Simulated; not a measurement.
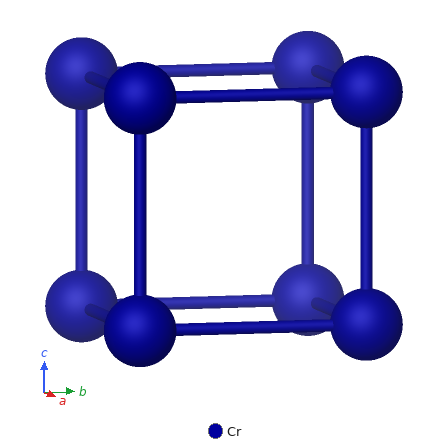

System: Cr, space group Pm-3m (No. 221). The picture shows the conventional cell.

The given structure:
```cif
data_structure
_symmetry_space_group_name_H-M 'P 1'
_symmetry_Int_Tables_number 1
_cell_length_a 3.4805
_cell_length_b 3.4805
_cell_length_c 3.4805
_cell_angle_alpha 60.000
_cell_angle_beta 60.000
_cell_angle_gamma 60.000
_cell_volume 29.81
loop_
_atom_site_label
_atom_site_type_symbol
_atom_site_fract_x
_atom_site_fract_y
_atom_site_fract_z
_atom_site_occupancy
Cr1 Cr 0.00000 0.00000 0.00000 1
Cr2 Cr 0.50000 0.50000 0.50000 1
```

Method: plane-wave DFT, scalar-relativistic PAW made under PBE with cores redone for the functional, no dispersion; the given relaxed cell is scaled uniformly, energy at zero smearing counts from the unscaled cell, pressure at the given Fermi-Dirac smearing is positive in compression. Level: RPBE, spin-polarised. The state reached is antiferromagnetic.

wave cutoff 420 eV; smearing width 0.05 eV; k mesh 12×12×12.

V(given) is 14.91 Å³/atom.

Describe the result: the energy change per atom, pressure and largest site moment against V/V(given). The V/V(given) takes the values 0.88, 0.92, 0.96, 1.00, 1.04, 1.08, 1.12.

The energy change per atom is 31.95 meV at V/V(given) 0.88 and 25.82 meV at 1.12; the lowest computed point is at V/V(given) 1.00 (0.00 meV), and no other minimum shows. The pressure falls from 7.16 GPa at V/V(given) 0.88 to −4.50 GPa at 1.12, and changes sign near 1.00. The largest site moment rises from 1.41 μB at V/V(given) 0.88 to 2.83 μB at 1.12.

```csv
V/V(given),energy change per atom (meV),pressure (GPa),largest site moment (μB)
0.88,31.95,7.16,1.41
0.92,12.61,3.34,1.74
0.96,4.25,1.35,2.07
1.00,0.00,0.04,2.35
1.04,2.06,-1.72,2.54
1.08,11.20,-3.28,2.69
1.12,25.82,-4.50,2.83
```

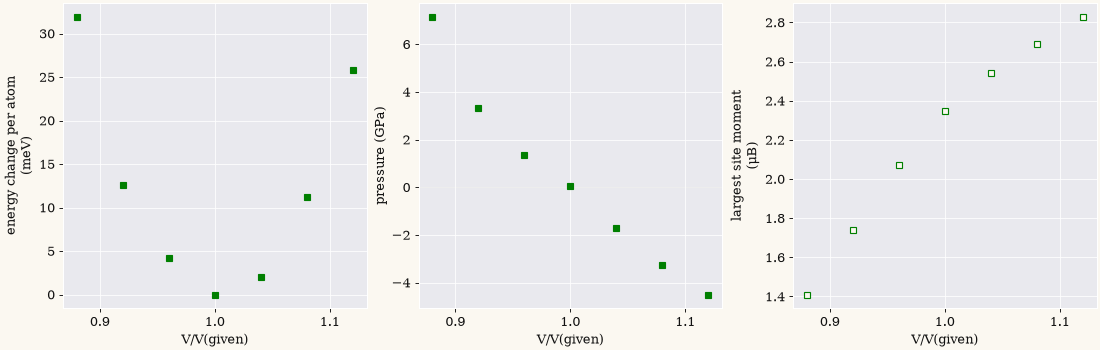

Note: search for a lower magnetic state is off.

Cost: 7 timed runs behind this (RPBE equation of state; inputs of 2 atoms) needed 1.6 to 3.9 s of wall time each (median 2.1 s), on 2 threads (processor not recorded). The program was a development build.
